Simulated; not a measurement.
As₂Ru: space group P-3m1 (No. 164), a = 3.232 Å, b = 3.232 Å, c = 5.512 Å, α = 90.00°, β = 90.00°, γ = 120.00°. Source: the geometry relaxed at fixed volume with the program, DFT PBEsol, scalar-relativistic, plane waves, PAW; the starting structure was generated, so it need not be a known form of this composition. Forms under 0.4 % of the area are left out.

### Estimate the growth shape by the BFDH rule (face distance proportional to 1/d, absences counted).

The forms computed, by share of the surface:

```tsv
form	faces	d (Å)	share of area (%)
{100}	6	2.799	50.4
{001}	2	5.512	49.6
```

Widths along a, b and c stand as 1.00 : 1.00 : 0.44.

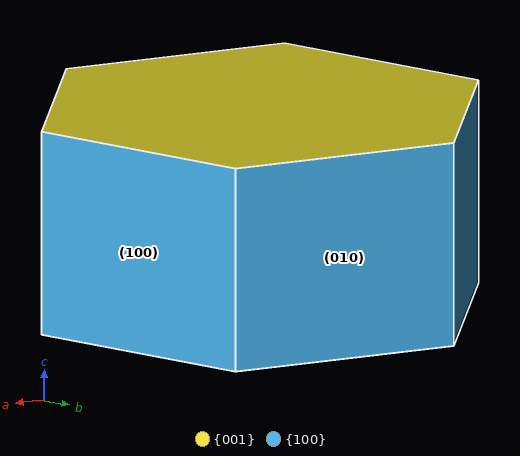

The computed shape, faces indexed. The rule is geometric and ignores bonding and growth conditions.

Cost: the PBEsol fixed-volume relaxation behind this (3 atoms in its input) took 9.3 s (wall time) on 4 threads (processor not recorded). The program was a development build.
